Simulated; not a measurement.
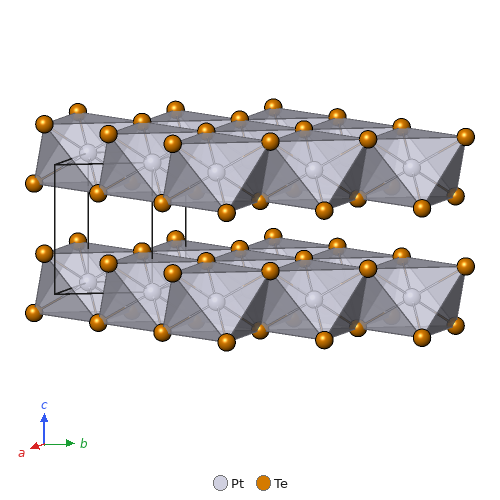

Polyhedra are drawn about Pt (bonds: Pt–Te below 3 Å); other atoms are plain spheres.

Te2Pt (space group P-3m1, No. 164): the input geometry of an electronic-structure calculation (not necessarily at equilibrium); the starting structure was generated, so it need not be a known form of this composition.

Sharing among the drawn polyhedra:

```tsv
site	polyhedron	corner-sharing neighbours	edge-sharing	face-sharing	bond (Å)
Pt	PtTe6 octahedron	0	6	0	2.70
```

They form layers of edge-sharing octahedra parallel to (001).

The PBEsol single point behind this (3 atoms in its input) needed 0.89 s (wall time) on 4 threads of Arm Neoverse V2. The host was shared, so the time is rough. The program was a development build.
